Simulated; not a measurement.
Consider CeTe2.

Input

```
crystal:
  lattice:
    - [4.5504012165, 0.0, 0.0]
    - [0.0, 4.5504012165, 0.0]
    - [0.0, 0.0, 9.0950190115]
  atoms:
    - { symbol: Ce, position: [0.5, 0.0, 0.2665351858] }
    - { symbol: Ce, position: [0.0, 0.5, 0.7334648142] }
    - { symbol: Te, position: [0.5, 0.0, 0.6316427431] }
    - { symbol: Te, position: [0.0, 0.5, 0.3683572569] }
    - { symbol: Te, position: [0.0, 0.0, 0.0] }
    - { symbol: Te, position: [0.5, 0.5, 0.0] }
basis:
  ecutwfc: 420
kpoints:
  mp_grid: { grid: [8, 8, 4] }
hamiltonian:
  xc: pbe
  hubbard: { sites: [{ species: Ce, l: f, u_eff: 5.0 }] }
scf:
  occupations: { method: gaussian, width: 0.05 }
output:
  forces: true
  stress: true
  eigenvalues: true
  write_density: true
  write_potential: true
  elf: true
  volumetric_format: npy
relax:
  adjacent_minimum: "off"
  f_tol: 0.005
  max_steps: 80
  cell: { stress_tol: 0.05 }
```

Launched as:

```sh
dft run input.yaml --threads 8 --pin off --max-ram 14336MiB --backend cpu --events-out ev --progress --plain --runs-dir out
```

Below, planes, directions and counts refer to the conventional cell (a = 4.56 Å, b = 4.56 Å, c = 9.10 Å, α = 90.00°, β = 90.00°, γ = 90.00°).

The fields are those of the relaxed geometry.

Space group P4/nmm; a generated structure, not necessarily the stable one; built by placing these elements on a known structure type; computed without spin polarisation; Hubbard U of 5 eV on Ce f only.

The calculation used DFT PBE+U, scalar-relativistic, plane waves, PAW.

### What will maps of the valence pseudo-density and electron localisation function show?

Ce–Te (3.32 Å): ρ at the midpoint is about 0.19 e/Å³; the ELF peaks at about 0.80 in the valence shell of Te, 1.3 Å from its nucleus, and drops to about 0.20 between the two atoms.

### Metal or insulator at this level of theory?

It has no gap at the Fermi level in this calculation; for some compounds with open d or f shells that is a failure of the functional, or of the magnetic order tried, and not a property.

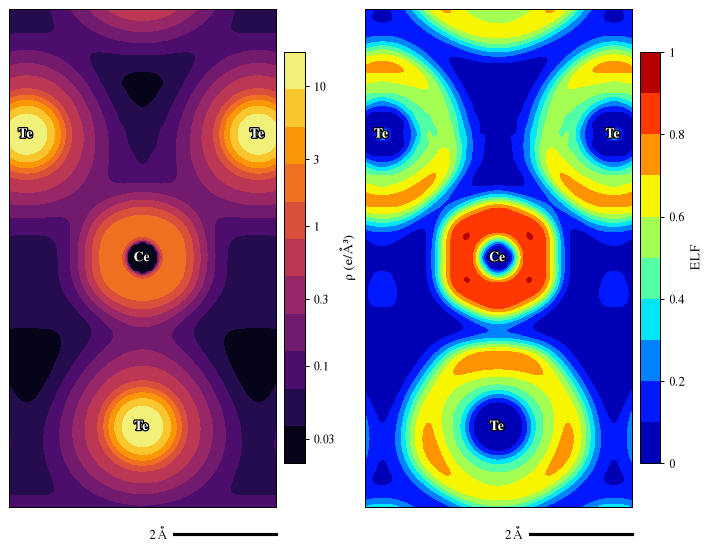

Computed valence pseudo-density and electron localisation function on the (010) plane of the conventional cell, in this order. 

Core electrons are frozen (PAW), and the valence fields are smoothed inside the atomic spheres.

Time and hardware: the PBE+U cell relaxation behind this (6 atoms in its input) took 36 s (wall time) on 8 threads of Arm Neoverse V1, with a peak memory of 1.3 GiB. The host was shared, and the program was a development build.
